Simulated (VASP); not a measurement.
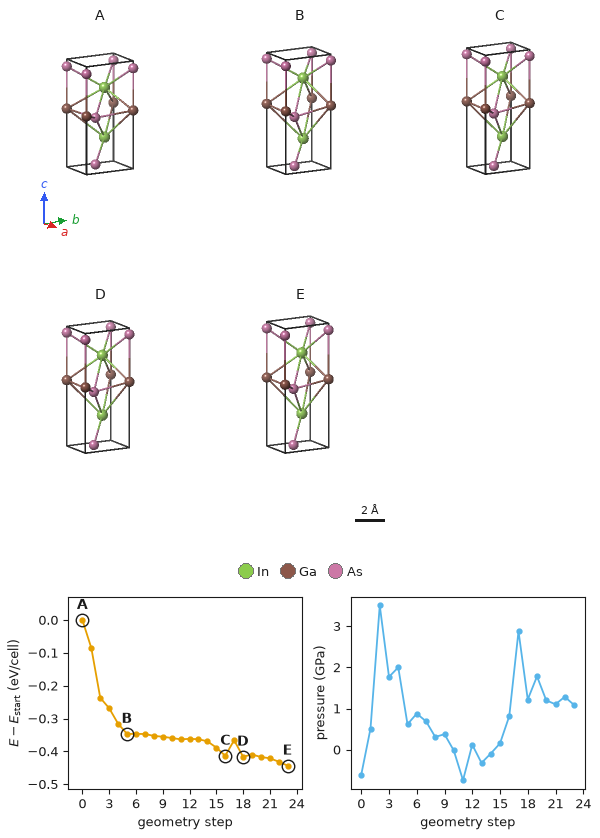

Frames of a relaxation of crystalline In$_{2}$GaAs$_{3}$ (a generated structure, set up in P3m1), marked on the history of the run. A ball-and-stick model of the cell of the calculation, seen slightly off an axis.

The run lets cell and atoms move.

Theory: Kohn-Sham DFT of a periodic cell, PBE, VASP PAW PBE potentials, recommended in VASP.

Input file:
```
SYSTEM = In2GaAs3
ALGO     = Fast           ! electronic algorithm
EDIFF    = 1E-4           ! SCF threshold, eV
EDIFFG   = -0.08          ! ionic threshold
ENCUT    = 520            ! plane-wave cutoff, eV
GGA      = PE             ! functional
IBRION   = 2              ! ionic algorithm
ISIF     = 3              ! what is computed and relaxed
ISMEAR   = 0              ! smearing method
LASPH    = .True.         ! aspherical terms in the spheres
LCHARG   = .False.        ! write CHGCAR
LREAL    = .False.        ! projectors in reciprocal space
LWAVE    = .False.        ! write WAVECAR
NELM     = 60             ! most SCF steps
NSW      = 24             ! ionic steps
PREC     = Normal         ! precision mode
SIGMA    = 0.15           ! smearing width, eV
```

Command:
```bash
cat potpaw_PBE.64/In_d/POTCAR potpaw_PBE.64/Ga_d/POTCAR potpaw_PBE.64/As/POTCAR > POTCAR
mpirun -np 1 vasp_std > vasp.out
```

Q: What happens along the run?

A: The relaxation stopped without meeting its thresholds, so the last structure isn't shown to be converged. The largest move relative to the cell is that of an As atom, 0.18 Å along −c. Largest moves by element: As 0.18 Å, In 0.12 Å, Ga 0.08 Å. The volume changes by −0.2 %, with a = b 4.716 → 4.388 Å (−7.0 %), c 7.498 → 8.644 Å (+15.3 %). Near-neighbour distances that change, for instance: As–As 3.242 → 3.898 Å, As–Ga 2.941 → 3.421 Å, As–As 2.868 → 2.638 Å, Ga–In 3.426 → 3.625 Å. Bond angles that change, for instance: As–In–As 61.5° → 75.1°, Ga–In–As 56.7° → 68.0°, In–As–In 95.3° → 85.5°. The space group stays P3m1 (No. 156). After 23 geometry steps the energy has fallen by 0.443 eV per cell of the calculation. Largest force component: 0.86 eV/Å at the start, 0.57 eV/Å at the end. Pressure: −0.61 GPa at the start and 1.09 GPa at the end. It ran on 1 thread of Intel(R) Xeon(R) Platinum 8488C (Sapphire Rapids) (shared host). From step 0 to 5: an In atom moves most (0.33 Å), volume −1.2 %, energy −0.347 eV per cell of the calculation. From step 5 to 16: an In atom moves most (0.14 Å), energy −66.6 meV per cell of the calculation. From step 16 to 18: an In atom moves most (0.02 Å), volume −0.2 %, energy −2.8 meV per cell of the calculation. From step 18 to 23: an In atom moves most (0.07 Å), volume +1.2 %, energy −27.3 meV per cell of the calculation.

| step | E − E(0), meV/atom | largest force component, eV/Å | pressure, GPa | volume, Å³/atom |
| --- | --- | --- | --- | --- |
| 0 | 0.00 | 0.8644 | -0.61 | 24.074 |
| 1 | -14.20 | 0.7148 | 0.51 | 23.757 |
| 2 | -39.47 | 0.2762 | 3.50 | 22.812 |
| 3 | -44.75 | 0.1943 | 1.77 | 22.951 |
| 4 | -52.62 | 0.1164 | 2.00 | 23.233 |
| 5 | -57.80 | 0.3134 | 0.62 | 23.794 |
| 6 | -57.79 | 0.1954 | 0.88 | 23.725 |
| 7 | -57.82 | 0.2921 | 0.69 | 23.763 |
| 8 | -58.80 | 0.1711 | 0.31 | 23.854 |
| 9 | -59.21 | 0.1611 | 0.38 | 23.900 |
| 10 | -59.87 | 0.1126 | -0.02 | 23.992 |
| 11 | -60.53 | 0.1035 | -0.74 | 24.177 |
| 12 | -60.31 | 0.1575 | 0.12 | 24.087 |
| 13 | -60.47 | 0.1033 | -0.32 | 24.145 |
| 14 | -61.56 | 0.1059 | -0.09 | 24.113 |
| 15 | -64.71 | 0.1514 | 0.16 | 24.012 |
| 16 | -68.90 | 0.2775 | 0.82 | 23.797 |
| 17 | -61.00 | 0.7653 | 2.88 | 23.314 |
| 18 | -69.36 | 0.3529 | 1.22 | 23.739 |
| 19 | -68.25 | 0.5740 | 1.78 | 23.533 |
| 20 | -69.51 | 0.4166 | 1.20 | 23.682 |
| 21 | -70.16 | 0.4424 | 1.10 | 23.717 |
| 22 | -71.88 | 0.4969 | 1.29 | 23.821 |
| 23 | -73.91 | 0.5737 | 1.09 | 24.021 |

Run time: the PBE cell relaxation behind this (6 atoms in its input) lasted 6.5 min of wall time on one MPI rank of Intel Xeon Platinum 8488C (Sapphire Rapids). The machine was shared with other jobs.
